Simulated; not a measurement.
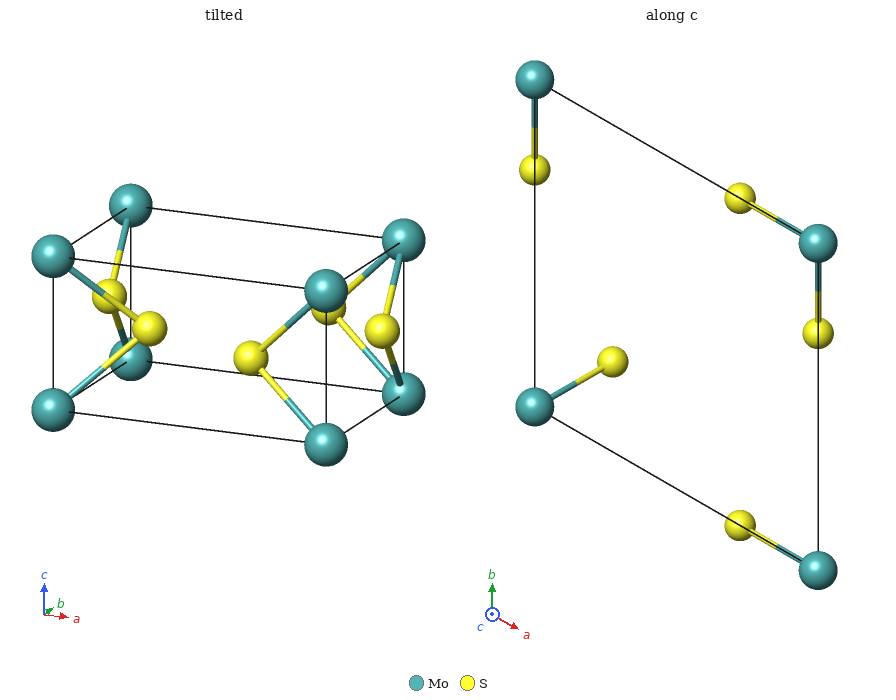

Crystal structure, ball-and-stick style, seen slightly off an axis and along the c axis. The edges of the conventional unit cell are marked. Cell: a = 6.83 Å, b = 6.83 Å, c = 2.88 Å, α = 90.00°, β = 90.00°, γ = 120.00°.

The model was built from a random cell made by a generator, so it need not be a real form of the compound. Earlier steps of the study may have refined or changed the cell and positions. It went into a calculation with the program.

Question: State composition, symmetry and coordination.

Answer: The stoichiometry is MoS₃. Its lattice is primitive hexagonal, its space group P-62m (No. 189). Content of the cell: 1 Mo, 3 S (Z = 1). Mo is linked to six S in a distorted trigonal prismatic arrangement at about 2.4 Å. The neighbours of S are two Mo in a bent arrangement at about 2.4 Å. Some metal-metal contacts may not be counted. The bonds build MoS3 chains along [001].

Computational set-up: DFT PBE, scalar-relativistic, plane waves, PAW, a 420 eV plane-wave basis, a 12×12×16 grid in reciprocal space, Gaussian smearing of 0.1 eV, no spin polarisation.

Question: Is it conducting or gapped at this level?

Answer: A semiconductor at this level, with a gap of 0.05 eV, indirect.

Question: List the Bader charges.

Answer: Mo +1.44 e; S -0.48 e.

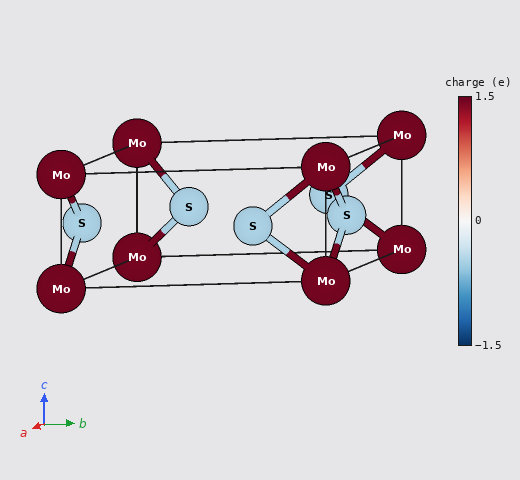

The atoms coloured by those charges. The run's cell of 4 atoms is drawn.

Question: Are forces and stress small enough to call this relaxed?

Answer: Yes. All forces vanish to within 0.01 eV/Å. The pressure is 0.0 GPa, close to zero.

Cost: the PBE single point behind this (4 atoms in its input) took 3 min of wall time on one thread of Arm Neoverse V1, with a peak memory of 0.81 GiB. Launch command: `dft run input.yaml --threads 1 --pin off --max-ram 2560MiB --backend cpu --events-out ev --progress --plain --runs-dir out`. The host was shared with other jobs. The program was a development build.
